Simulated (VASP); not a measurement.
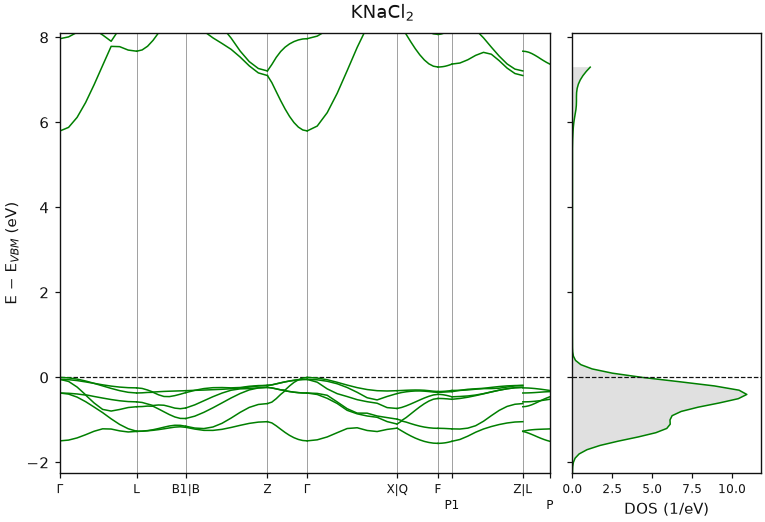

Band structure and density of states. Energies are counted from the top of the valence band. The DOS curve is built from the levels of the k mesh with Gaussians 0.55 eV wide, which also blur the band edges; ripples of that width can come from the mesh.

### Which Bravais lattice do the labels of the path belong to?

A rhombohedral lattice: the path Γ–L–B1|B–Z–Γ–X|Q–F–P1–Z|L–P runs through the special points of its Brillouin zone.

System: KNaCl₂, space group R-3m (No. 166), 4 atoms in the primitive cell.

```
K Na Cl
1.0
     0.00000   -2.96689   -2.96689
    -2.96689    0.00000   -2.96689
     2.98706    2.98706   -5.95395
K Na Cl
1 1 2
Direct
  0.50000 0.50000 0.50000
  0.00000 0.00000 0.00000
  0.74045 0.74045 0.77864
  0.25955 0.25955 0.22136
```

Level of theory: r2SCAN, VASP PAW PBE potentials, release 64 (K_sv, Na_pv, Cl), no spin polarisation, no spin-orbit coupling, 7×7×7 k mesh, 520 eV cutoff; code VASP.

### What does the band structure say about the gap?

An insulator. The gap along this path is 5.80 eV and direct: both edges lie at Γ.

### What are the direct gaps at Γ, P and Z?

The direct gaps are 5.80 eV at Γ, 7.68 eV at P and 7.29 eV at Z.

The PAW data sets were made with another functional. LDA, GGA and most meta-GGA functionals understate gaps. The cell was built from a prototype, and whether it is the stable form of this composition wasn't checked. In reduced coordinates of the cell that was run, L is (0, −0.5, 0), B1 is (0.375, −0.313, 0.187), B is (0.313, −0.313, 0.5), Z is (0, 0, 0.5), X is (0.344, −0.344, 0), Q is (0.344, −0.313, 0.344), F is (0.5, 0, 0.5), P1 is (0.469, 0, 0.656) and P is (0, −0.469, 0.344).

The r2SCAN band structure behind this (4 atoms in its input) needed 7 min on one MPI rank of Intel Xeon Platinum 8488C (Sapphire Rapids). Launch command: `mpirun -np 1 vasp_std > vasp.out`. The host was shared with other jobs.
